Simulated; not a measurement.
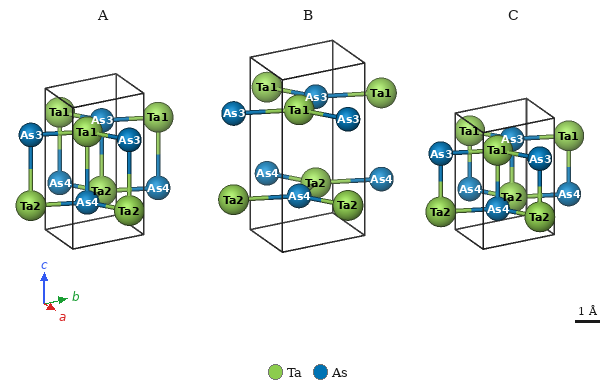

3 geometries from one relaxation of solid TaAs (a generated structure, set up in P6_3/mmc) (coarse preliminary run), in shuffled order. A ball-and-stick model of the cell of the calculation, seen slightly off an axis.

Theory: DFT PBE+D3(BJ), scalar-relativistic, plane waves, PAW. Set-up: plane-wave cutoff 420 eV; k-point mesh 6 × 6 × 2; occupations gaussian; smearing width 0.1 eV; no spin polarisation; cell and atoms relaxed; force threshold 0.04 eV/Å; at most 70 steps.

Q: Order the frames from highest to lowest energy.

A: B, A, C. They are steps 0, 4, 9, at +8.468 eV per cell of the calculation, +1.579 eV per cell of the calculation relative to the last. Over 8 accepted moves (9 points after the start) the energy falls by 8.468 eV per cell of the calculation. All forces vanish by symmetry, so only the cell relaxes. Pressure: −17.01 GPa at the start and 0.05 GPa at the end. The SCF was repeated once at an unchanged geometry on a basis and grid sized afresh for the cell, which shifted the energy by 3.5 meV per cell of the calculation at most. No atom moves by more than 0.005 Å relative to the cell. Cell: a = b 5.072 → 4.391 Å (−13.4 %), c 7.560 → 5.110 Å (−32.4 %). Volume −49.3 %. Among the contacts that change: Ta1–As4 3.780 → 2.555 Å, Ta1–As3 2.929 → 2.535 Å. New bonds form: Ta1–As4 (3.78 → 2.56 Å), Ta2–As3 (3.78 → 2.56 Å). The space group stays P6_3/mmc (No. 194).

Limits of the set-up: the k-point mesh is coarse for a cell with partly filled bands.

Timing: the PBE+D3(BJ) cell relaxation behind this (4 atoms in its input) took 43 s (wall time) on one thread of Intel Xeon Platinum 8259CL (Skylake/Cascade Lake), with a peak memory of 0.51 GiB. Launch command: `dft run input.yaml --threads 1 --pin off --max-ram 2048MiB --backend cpu --events-out ev --progress --plain --runs-dir out`. The host was shared, and the program was a development build.
